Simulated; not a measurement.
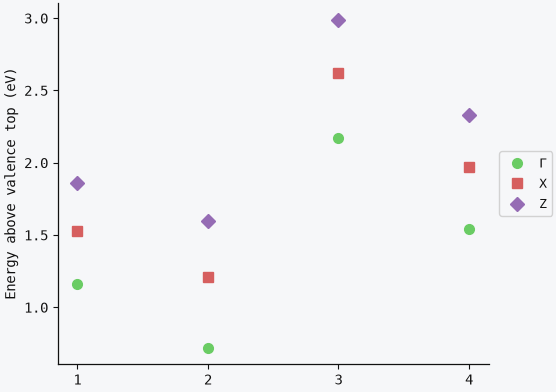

Lowest conduction level at each named k point, counted from the valence-band top at Γ, by several methods on one cell of In₃GaP₄ (ordered alloy on zincblende lattice), space group P-4m2, 8 atoms in the cell, relaxed with r2SCAN; a = 4.089 Å, c = 11.633 Å (tetragonal axes). All runs are without spin-orbit coupling and carry no moments.

Q: Which column is which method? They are PBE0, PBE, HSE06 and r2SCAN.

A: 1 is r2SCAN; 2 is PBE; 3 is PBE0; 4 is HSE06.

| method | program | Γ (eV) | X (eV) | Z (eV) |
| --- | --- | --- | --- | --- |
| PBE | unnamed code | 0.72 | 1.21 | 1.60 |
| r2SCAN | unnamed code | 1.16 | 1.53 | 1.86 |
| HSE06 | unnamed code | 1.54 | 1.97 | 2.33 |
| PBE0 | unnamed code | 2.17 | 2.62 | 2.99 |

Q: Does PBE0 shift these levels rigidly from PBE?

A: The shifts are +1.45 eV at Γ, +1.41 eV at X and +1.39 eV at Z, and at points that aren't plotted +1.46 eV (R), +1.26 eV (M) and +1.33 eV (A): over the named points that both runs hold, a spread of 0.20 eV on a mean of 1.38 eV, so one shift describes them only roughly.

Settings. PBE: built-in PAW set, 6×6×2 k mesh, 420 eV cutoff, Fermi-Dirac smearing of 0.02 eV. r2SCAN: built-in PAW set, 6×6×2 k mesh, 500 eV cutoff, fixed occupations. HSE06: built-in PAW set, 4×4×2 k mesh, 420 eV cutoff, fixed occupations. PBE0: built-in PAW set, 4×4×2 k mesh, 420 eV cutoff, fixed occupations.

Spin-orbit coupling is left out, which matters for In. The cell was built by a generator and needn't be a form met in nature. r2SCAN, HSE06 and PBE0: the PAW data sets were made with another functional. LDA, GGA and most meta-GGA functionals understate gaps. HSE06 and PBE0: the k mesh is thin for exact exchange.

Wall times with 8 atoms in the input: r2SCAN single point, 12 s; PBE band structure, 16 s; HSE06 single point, 1.9 min; PBE0 single point, 1.9 min. They ran on 4 threads of Arm Neoverse V1. Launch command: `dft run input.yaml --threads 4 --pin off --max-ram 6451MiB --backend cpu --events-out ev --progress --plain --runs-dir out`. Each time covers all that its run computed. The hosts were shared, so the times are rough. The program was a development build.
